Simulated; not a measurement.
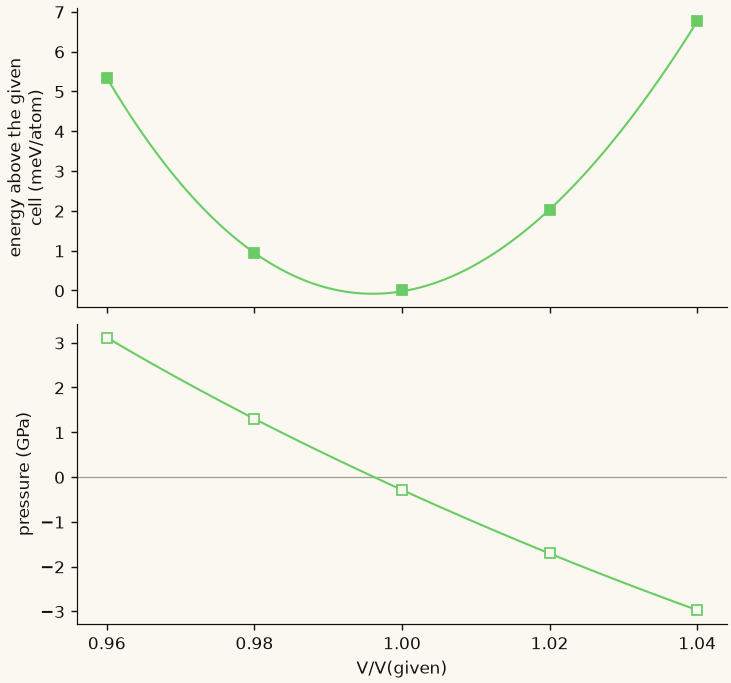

Calculation: plane-wave density functional theory, PAW datasets, Gaussian smearing 0.05 eV: equation of state, the given cell scaled in volume with shape and atoms relaxed at each volume; third-order Birch-Murnaghan fit. Level: HSE06, no spin polarisation.

- PAW set: soft_2
- wave cutoff: 420 eV
- k mesh: 4×4×4

Cell as given: a = 4.018 Å, b = 4.018 Å, c = 5.994 Å, α = 90.00°, β = 90.00°, γ = 90.00°; 6 atoms.

Energy above the given cell and pressure against V/V(given) for LaOF, space group P4/nmm (No. 129) (cell built by us, not taken from a database).

V(given) is 16.13 Å³/atom.

A third-order Birch–Murnaghan fit gives V0 = 16.07 Å³/atom, B0 = 76.6 GPa and B′ = 5.3. The energy above the given cell is 5.34 meV/atom at V/V(given) 0.96 and 6.76 meV/atom at 1.04; the lowest computed point is at V/V(given) 1.00 (0.00 meV/atom). The pressure falls from 3.115 GPa at V/V(given) 0.96 to −2.972 GPa at 1.04, and changes sign near 1.00.

Keep in mind: stress loosely converged.

Wall-clock times with 6 atoms in the input, where recorded: HSE06 fixed-volume relaxation (4 runs), 3 to 3.7 min each; HSE06 single point, 4.8 min. They ran on 4 threads of AMD EPYC 7R43 (Zen 3). Each time covers all that its run computed. The hosts were shared, and the program was a development build.
